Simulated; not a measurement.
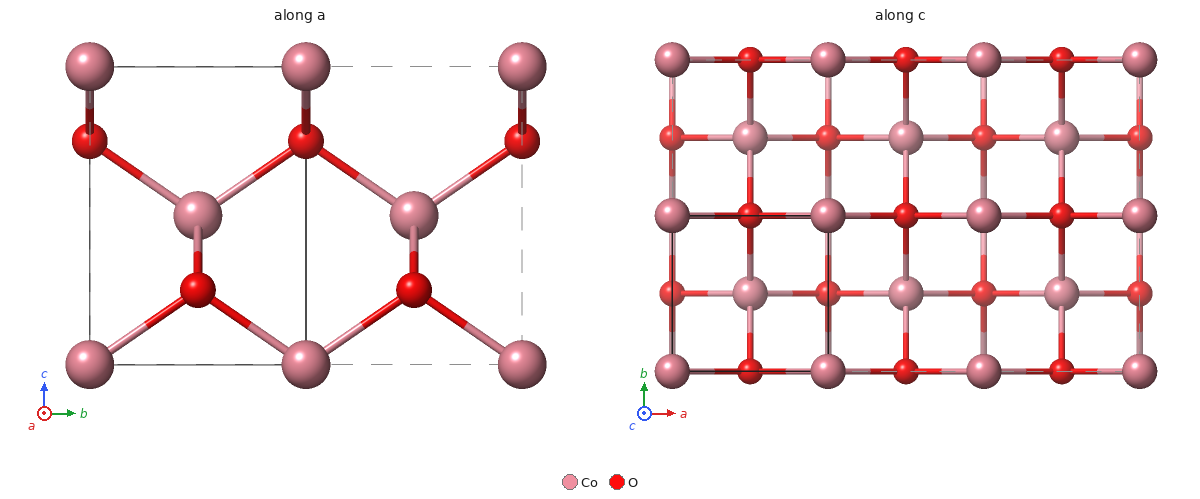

A ball-and-stick rendering, viewed along the a axis and along the c axis. Shown are 3×2×1 repeats of the conventional unit cell, one of them outlined in solid lines.

CoO, space group I-4m2 (No. 119), a = 3.20 Å, b = 3.20 Å, c = 4.42 Å, α = 90.00°, β = 90.00°, γ = 90.00°.

Results below were computed with an electronic-structure code, DFT r2SCAN, scalar-relativistic, plane waves, PAW; the settings were E_cut = 500 eV, k-points about 0.33 Å⁻¹ apart, Gaussian smearing of 0.05 eV, collinear spins. The state is antiferromagnetic, in a cell of 4 atoms.

Question: Predict the gap.

Answer: A semiconductor at this level, with a gap of 0.49 eV on the k-mesh (the true edges may lie between mesh points, so the gap can be somewhat smaller).

Question: Would the cell expand or shrink if it could?

Answer: The computed pressure is 1.4 GPa (compressed: it would expand).

Provenance: a structure type filled with these elements by a generator (whether the compound takes this form wasn't checked). Earlier steps of the study, as a rule a relaxation of our own, may have changed the cell and positions, so they can lie some per cent off the listed ones. It was run through an electronic-structure code as a DFT input.

The r2SCAN single point behind this (4 atoms in its input) took 55 s (wall time) on 2 threads of Arm Neoverse V2, with a peak memory of 0.68 GiB. The command was `dft run input.yaml --threads 2 --pin off --max-ram 2662MiB --backend cpu --events-out ev --progress --plain --runs-dir out`. The host was shared, and the program was a development build.
